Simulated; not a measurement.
**Ni: a changed input and its effect**

System: Ni (P6₃/mmc, 2 atoms in the cell).
Method of run A: DFT PBE, scalar-relativistic, plane waves, PAW, spin-polarised.

The structure was made by a generator; it need not be a known phase. Text and figures count atoms from 1; the logs count them from 0 in places.

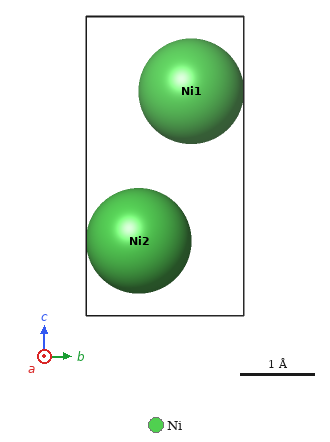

The structure (spheres-only view of the cell of the calculation, along the a axis; atoms are numbered from 1 in the order of the input).

## Input file, run A
```yaml
crystal:
  lattice:
    - [2.4835117988, 0.0, 0.0]
    - [-1.2417558994, 2.1507843084, 0.0]
    - [0.0, 0.0, 4.089685139]
  atoms:
    - { symbol: Ni, position: [0.3333333333, 0.6666666667, 0.75], spin: 0.5 }
    - { symbol: Ni, position: [0.6666666667, 0.3333333333, 0.25], spin: 0.5 }
basis:
  ecutwfc: 420
  ecutrho_ratio: 4
kpoints:
  mp_grid: { grid: [20, 20, 10] }
hamiltonian:
  xc: pbe
scf:
  occupations: { method: gaussian, width: 0.05 }
output:
  forces: true
  stress: true
  eigenvalues: true
  populations: true
magnetization:
  spin_polarized: true
```

Hardware: 2 threads of an x86-64 CPU, shared host.

## Output, shortened to warnings, some set-up lines, iterations and results (run A)
```
Basis set: ecut = 420 eV, 391 PW (Γ), exchange–correlation on 36×36×60 points (8 copies of the dense FFT grid, shifted against one another)
Symmetry: 24 space group operations
k-points: 264 of 4000
Initial density: superposition of atomic densities (chi_scale 0.1, normalization cell)
[...]
SCF iter   1: F=—  HF=-11677.918500 eV  |F-HF|=—  |Δ(HF+E_count)|=         —  Δρ=1.15e-1 (↑3.52e-2 ↓1.15e-1)  dr2=1.01e0  dr2_m=1.08e0  M=1.722 μB ∫|m|=1.806 μB  β_m=0.30  …
SCF iter   2: F=—  HF=-11677.752558 eV  |F-HF|=—  |Δ(HF+E_count)|=   1.66e-1  Δρ=5.23e-2 (↑5.23e-2 ↓3.93e-2)  dr2=2.61e-2  dr2_m=4.06e-1  M=1.609 μB ∫|m|=1.717 μB  β_m=0.40  …
SCF iter   3: F=—  HF=-11678.635219 eV  |F-HF|=—  |Δ(HF+E_count)|=   8.83e-1  Δρ=1.99e-2 (↑1.99e-2 ↓1.77e-2)  dr2=3.13e-3  dr2_m=6.90e-2  M=1.508 μB ∫|m|=1.646 μB  β_m=0.50  …
SCF iter   4: F=—  HF=-11679.236351 eV  |F-HF|=—  |Δ(HF+E_count)|=   6.01e-1  Δρ=2.10e-2 (↑6.83e-3 ↓2.10e-2)  dr2=8.99e-2  dr2_m=1.34e-2  M=1.325 μB ∫|m|=1.497 μB  β_m=0.75  …
SCF iter   5: F=—  HF=-11679.374879 eV  |F-HF|=—  |Δ(HF+E_count)|=   1.39e-1  Δρ=1.01e-2 (↑1.01e-2 ↓4.92e-3)  dr2=2.83e-2  dr2_m=1.38e-3  M=1.292 μB ∫|m|=1.464 μB  β_m=0.88  …
SCF iter   6: F=—  HF=-11679.391531 eV  |F-HF|=—  |Δ(HF+E_count)|=   1.67e-2  Δρ=9.50e-3 (↑1.49e-3 ↓9.50e-3)  dr2=1.18e-2  dr2_m=4.80e-3  M=1.284 μB ∫|m|=1.461 μB  β_m=0.78  …
SCF iter   7: F=—  HF=-11679.390115 eV  |F-HF|=—  |Δ(HF+E_count)|=   1.42e-3  Δρ=3.83e-3 (↑9.51e-4 ↓3.83e-3)  dr2=1.30e-3  dr2_m=1.07e-3  M=1.284 μB ∫|m|=1.463 μB  β_m=0.89  …
SCF iter   8: F=—  HF=-11679.389950 eV  |F-HF|=—  |Δ(HF+E_count)|=   1.65e-4  Δρ=1.16e-3 (↑2.15e-4 ↓1.16e-3)  dr2=1.49e-4  dr2_m=8.39e-5  M=1.285 μB ∫|m|=1.465 μB  β_m=0.95  …
SCF iter   9: F=—  HF=-11679.389931 eV  |F-HF|=—  |Δ(HF+E_count)|=   1.93e-5  Δρ=2.14e-4 (↑3.87e-5 ↓2.14e-4)  dr2=5.09e-6  dr2_m=2.79e-6  M=1.285 μB ∫|m|=1.466 μB  β_m=0.97  …
SCF iter  10: F=—  HF=-11679.389930 eV  |F-HF|=—  |Δ(HF+E_count)|=   3.67e-7  Δρ=3.51e-5 (↑6.42e-6 ↓3.51e-5)  dr2=1.43e-7  dr2_m=7.52e-8  M=1.285 μB ∫|m|=1.466 μB  β_m=0.99  …
SCF iter  11: F=—  HF=-11679.389930 eV  |F-HF|=—  |Δ(HF+E_count)|=   2.26e-9  Δρ=3.03e-6 (↑5.72e-7 ↓3.03e-6)  dr2=1.11e-9  dr2_m=5.52e-10  M=1.285 μB ∫|m|=1.466 μB  β_m=0.99  …
SCF iter  12: F=-11679.389930 eV  HF=-11679.389930 eV  |F-HF|=1.78e-10  |Δ(HF+E_count)|=  1.67e-10  Δρ=8.14e-7 (↑5.36e-7 ↓8.14e-7)  dr2=2.37e-10  dr2_m=4.65e-12  M=1.285 μB …
SCF 1 converged in 12 iterations: F = -11679.389930 eV  dr2 = 2.37e-10
SCF converged after 12 iterations
Magnetization: 1.2851 μB (18.6426 up, 17.3574 down)
Absolute magnetization: 1.4673 μB (∫|ρ↑−ρ↓|, with the PAW one-centre terms)
Spin contamination: 0.0142 ħ² per cell (⟨S²⟩ above its minimum at these occupations)
Per-site moments (μB) at R_I (Å): [(0.6815252728587248, 1.0244486170147198), (0.6815252728587256, 1.0244486170147198)]
Free energy (F): -11679.389930 eV
Harris-Foulkes:  -11679.389930 eV  (|F-HF|=1.78e-10)
Internal energy: -11679.384415 eV  (E = F + TS)
E sigma→0 (E₀):  -11679.387173 eV
Entropy (-TS):   -0.005515 eV (-2.758 meV/atom)
Fermi energy:    18.124580 eV
--- Per-component energies (eV) ---
  E_band       = -571.002475
  E_kinetic    = 564.132315
  E_local      = -6888.233744  (includes V_loc(G=0)·N_el)
  E_nonlocal   = 1271.431552
  E_hartree    = 2875.378675
  E_xc         = -169.506788
  E_vxc        = -218.573478  (∫ρ·V_xc dr)
  E_paw        = -3259.508944  (= ΣΔE_a)
  E_vpaw       = -1050.515849  (= ΣTr[D̂ρ^β])
  E_aug_tail   = 0.001046  (compensation charges beyond the density's cutoff)
  E_ewald      = -6073.078527
  E_smearing   = -0.005515  (= −TS)
  E_closure    = -0.000000  (closes the sum)
  Σ components = -11679.389930   (vs F -11679.389930, Δ=0.00e0)
--- Forces (eV/Å), atoms counted from 1 ---
  atom   1  Ni     0.00000000     0.00000000     0.00000000
  atom   2  Ni    -0.00000000     0.00000000     0.00000000
  max |Σ_I F_I| component: 9.25e-18 eV/Å
--- Stress (GPa, compression-positive) ---
       -0.109673       0.000000      -0.000000
        0.000000      -0.109673      -0.000000
       -0.000000      -0.000000      -0.117306
  P = ⅓ Tr σ = -0.1122 GPa (-1.122 kbar)
--- Löwdin populations: 2 sites ---
  site symbol       q [e]    m [muB]
     0     Ni     17.7826     0.6742
     1     Ni     17.7826     0.6742
  spilling = 0.012080 (of n_electrons = 36.000000)
```

The input of run B differs as follows (lines with − go, lines with + come):
```diff
-    - { symbol: Ni, position: [0.3333333333, 0.6666666667, 0.75], spin: 0.5 }
-    - { symbol: Ni, position: [0.6666666667, 0.3333333333, 0.25], spin: 0.5 }
+    - { symbol: Ni, position: [0.3333333333, 0.6666666667, 0.75], spin: 0.8 }
+    - { symbol: Ni, position: [0.6666666667, 0.3333333333, 0.25], spin: -0.8 }
```

What does this change do to the results?

The energy is the same within 0.01 meV per atom. The SCF takes 16 iterations against 12.

## Output, shortened to warnings, some set-up lines, iterations and results (run B)
```
WARN: the starting moments were not kept: 1 of 2 ended reversed and 1 kept their direction, counting a site from 0.1 of the cell's largest site moment. The largest reversed, site 1 (counted from 0, in the order of the report's site_moments_mub), started with -0.8 μB and closes at +6.8e-1 μB in its sphere. The starting moments cancel, and the net magnetisation is 1.3e0 μB in size, over 0.1 of its …
Basis set: ecut = 420 eV, 391 PW (Γ), exchange–correlation on 36×36×60 points (8 copies of the dense FFT grid, shifted against one another)
Symmetry: 12 space group operations
k-points: 264 of 4000 (time reversal used)
Initial density: superposition of atomic densities (chi_scale 0.1, normalization cell)
[...]
SCF iter   1: F=—  HF=-11677.650558 eV  |F-HF|=—  |Δ(HF+E_count)|=         —  Δρ=5.40e-2 (↑5.40e-2 ↓5.40e-2)  dr2=9.56e-1  dr2_m=2.35e-1  M=-0.000 μB ∫|m|=1.043 μB  β_m=0.30  …
SCF iter   2: F=—  HF=-11677.567035 eV  |F-HF|=—  |Δ(HF+E_count)|=   8.35e-2  Δρ=3.05e-2 (↑3.05e-2 ↓3.05e-2)  dr2=2.98e-2  dr2_m=1.58e-1  M=0.000 μB ∫|m|=0.980 μB  β_m=0.34  …
SCF iter   3: F=—  HF=-11678.231250 eV  |F-HF|=—  |Δ(HF+E_count)|=   6.64e-1  Δρ=2.77e-2 (↑2.77e-2 ↓2.77e-2)  dr2=5.00e-2  dr2_m=1.23e-1  M=0.000 μB ∫|m|=0.904 μB  β_m=0.19  …
SCF iter   4: F=—  HF=-11678.644086 eV  |F-HF|=—  |Δ(HF+E_count)|=   4.13e-1  Δρ=2.22e-2 (↑2.22e-2 ↓2.20e-2)  dr2=1.40e-2  dr2_m=8.87e-2  M=0.002 μB ∫|m|=0.845 μB  β_m=0.36  …
SCF iter   5: F=—  HF=-11679.362474 eV  |F-HF|=—  |Δ(HF+E_count)|=         —  Δρ=1.14e-1 (↑1.10e-1 ↓1.14e-1)  dr2=1.10e-2  dr2_m=2.51e0  M=1.203 μB ∫|m|=1.260 μB  β_m=0.77  …
[... 7 lines ...]
SCF iter  13: F=—  HF=-11679.389930 eV  |F-HF|=—  |Δ(HF+E_count)|=   2.53e-7  Δρ=7.32e-5 (↑6.45e-5 ↓7.32e-5)  dr2=1.56e-6  dr2_m=3.05e-7  M=1.285 μB ∫|m|=1.466 μB  β_m=0.79  …
SCF iter  14: F=—  HF=-11679.389930 eV  |F-HF|=—  |Δ(HF+E_count)|=   1.86e-8  Δρ=2.98e-5 (↑2.25e-5 ↓2.98e-5)  dr2=3.09e-7  dr2_m=1.42e-8  M=1.285 μB ∫|m|=1.466 μB  β_m=0.72  …
SCF iter  15: F=—  HF=-11679.389930 eV  |F-HF|=—  |Δ(HF+E_count)|=   4.19e-8  Δρ=6.35e-6 (↑2.13e-6 ↓6.35e-6)  dr2=6.59e-9  dr2_m=2.62e-9  M=1.285 μB ∫|m|=1.466 μB  β_m=0.86  …
SCF iter  16: F=-11679.389930 eV  HF=-11679.389930 eV  |F-HF|=3.69e-9  |Δ(HF+E_count)|=   2.41e-9  Δρ=3.32e-6 (↑3.32e-6 ↓2.97e-6)  dr2=4.03e-9  dr2_m=2.49e-10  M=1.285 μB …
SCF 1 converged in 16 iterations: F = -11679.389930 eV  dr2 = 4.03e-9
WARN: the starting moments were not kept: 1 of 2 ended reversed and 1 kept their direction, counting a site from 0.1 of the cell's largest site moment. The largest reversed, site 1 (counted from 0, in the order of the report's site_moments_mub), started with -0.8 μB and closes at +6.8e-1 μB in its …
SCF converged after 16 iterations
Magnetization: 1.2851 μB (18.6426 up, 17.3574 down)
Absolute magnetization: 1.4674 μB (∫|ρ↑−ρ↓|, with the PAW one-centre terms)
Spin contamination: 0.0142 ħ² per cell (⟨S²⟩ above its minimum at these occupations)
Per-site moments (μB) at R_I (Å): [(0.681527568359529, 1.0244486170147198), (0.6815333761222964, 1.0244486170147198)]
Free energy (F): -11679.389930 eV
Harris-Foulkes:  -11679.389930 eV  (|F-HF|=3.69e-9)
Internal energy: -11679.384415 eV  (E = F + TS)
E sigma→0 (E₀):  -11679.387173 eV
Entropy (-TS):   -0.005515 eV (-2.758 meV/atom)
Fermi energy:    18.124631 eV
--- Per-component energies (eV) ---
  E_band       = -571.000879
  E_kinetic    = 564.132539
  E_local      = -6888.226396  (includes V_loc(G=0)·N_el)
  E_nonlocal   = 1271.429339
  E_hartree    = 2875.372776
  E_xc         = -169.507062
  E_vxc        = -218.573841  (∫ρ·V_xc dr)
  E_paw        = -3259.508129  (= ΣΔE_a)
  E_vpaw       = -1050.515318  (= ΣTr[D̂ρ^β])
  E_aug_tail   = 0.001046  (compensation charges beyond the density's cutoff)
  E_ewald      = -6073.078527
  E_smearing   = -0.005515  (= −TS)
  E_closure    = -0.000000  (closes the sum)
  Σ components = -11679.389930   (vs F -11679.389930, Δ=0.00e0)
--- Forces (eV/Å), atoms counted from 1 ---
  atom   1  Ni     0.00000000     0.00000000     0.00000000
  atom   2  Ni    -0.00000000     0.00000000     0.00000000
  max |Σ_I F_I| component: 1.85e-17 eV/Å
--- Stress (GPa, compression-positive) ---
       -0.110176       0.000000      -0.000000
        0.000000      -0.110176      -0.000000
       -0.000000      -0.000000      -0.117924
[...]
```

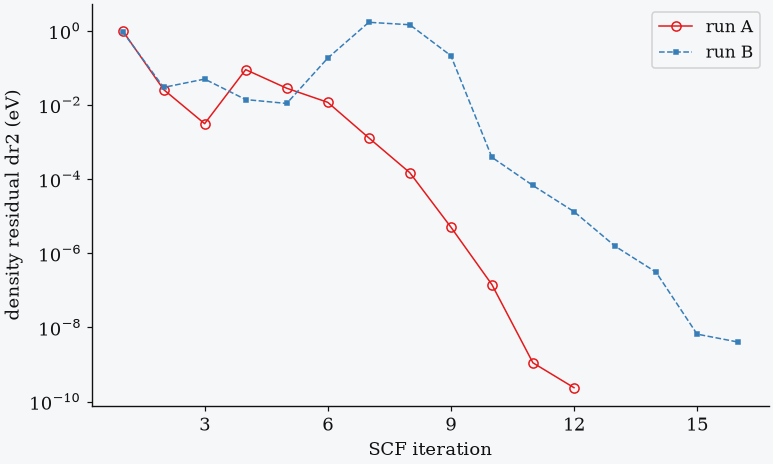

Convergence of the two runs: density residual dr2 against the SCF iteration. Run A takes 12 iterations in all, and run B takes 16.

## The two runs side by side

| quantity | run A | run B |
| --- | --- | --- |
| outcome | converged | converged |
| free energy per atom (eV) | −5839.6950 | −5839.6950 |
| energy per atom, smearing taken to zero (eV) | −5839.6936 | −5839.6936 |
| net moment of the cell (μB) | 1.29 | 1.29 |
| absolute moment of the cell (μB) | 1.47 | 1.47 |
| pressure (GPa) | −0.11 | −0.11 |
| largest force (eV/Å) | 0.000 | 0.000 |
| SCF iterations | 12 | 16 |
| irreducible k-points | 264 | 264 |
| plane waves at Γ | 391 | 391 |
| wall time (shared host) | 17 s | 39 s |

For run B: Warnings: starting moments were lost or changed.
